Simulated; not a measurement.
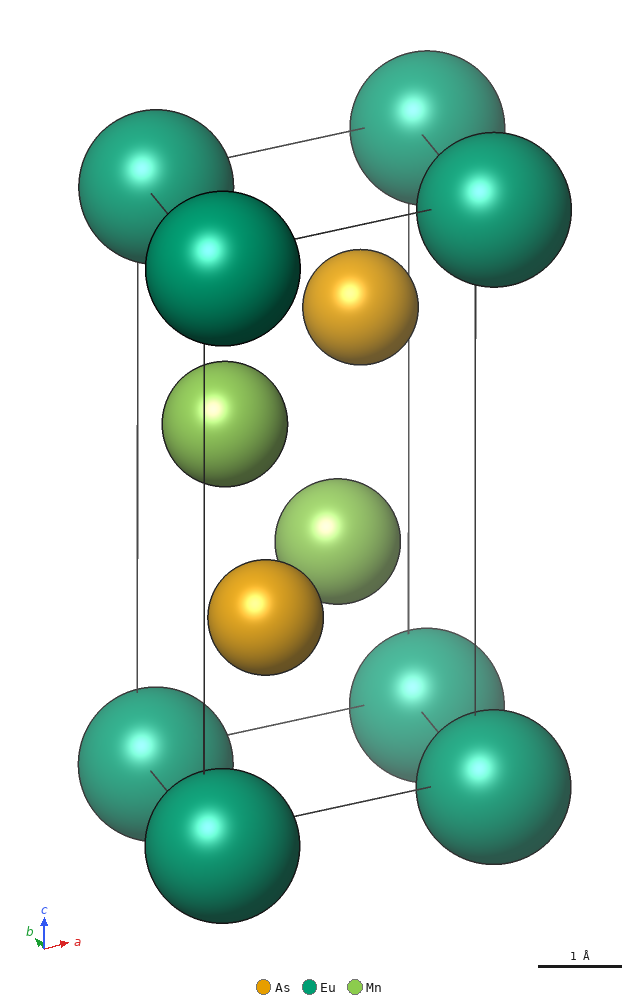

A spheres-only picture of a crystal structure, seen slightly off an axis. The lines enclose the simulation cell; boundary atoms appear with their images.

```cif
data_structure
_symmetry_space_group_name_H-M 'P 1'
_symmetry_Int_Tables_number 1
_cell_length_a 4.2993
_cell_length_b 4.2157
_cell_length_c 7.1968
_cell_angle_alpha 90.241
_cell_angle_beta 89.449
_cell_angle_gamma 60.733
_cell_volume 113.78
loop_
_atom_site_label
_atom_site_type_symbol
_atom_site_fract_x
_atom_site_fract_y
_atom_site_fract_z
_atom_site_occupancy
As1 As 0.31976 0.37705 0.29282 1
As2 As 0.72244 0.59449 0.75849 1
Eu1 Eu 0.06276 0.97831 0.97957 1
Mn1 Mn 0.18166 0.42914 0.63446 1
Mn2 Mn 0.66900 0.71615 0.34089 1
```

Level of theory and settings: unnamed code, DFT, PAW plane waves, PBE, wavefunction cutoff 420 eV, a 5×5×3 mesh of k-points, cold smearing of 0.22 eV, collinear spins.

What magnetic order and moments does the run give?

Answer. In the lowest state found: ferrimagnetic (within this cell). Site moments: 1 Eu +6.7 μB, 1 Mn +2.8 μB and 1 Mn −3.7 μB. The net spin moment of the whole cell is 6.5 μB, including what lies between the atoms and on sites without an arrow.

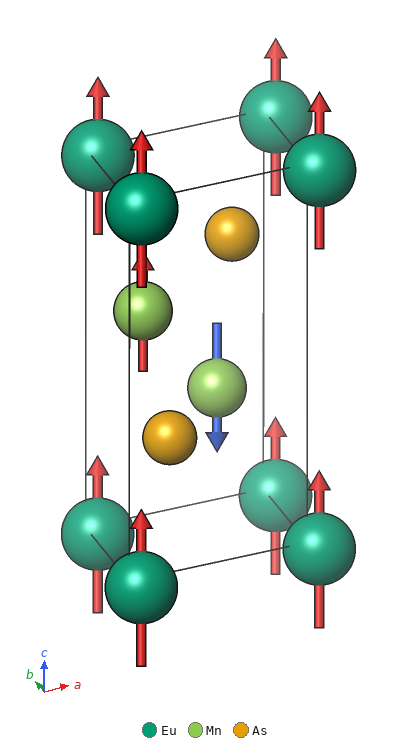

Arrows are the site magnetic moments above 0.25 μB (those induced on non-metal atoms are left out); longer means larger, and red and blue are up and down (without spin-orbit coupling the axis itself is arbitrary).

The structure is a known structure type with the cell strained and the atoms shaken on purpose; no relaxation was done. The program was used for an electronic-structure calculation on it.

At this level of theory the cell isn't at rest (compressed, at 6 GPa and force components up to 6.8 eV/Å), so its distances can differ from those at equilibrium, the more so the softer the solid, and its magnetic state may change on relaxation.

Timing: the run behind this (5 atoms in its input) took 2.1 min of wall time on one thread (processor not recorded). The program was a development build.
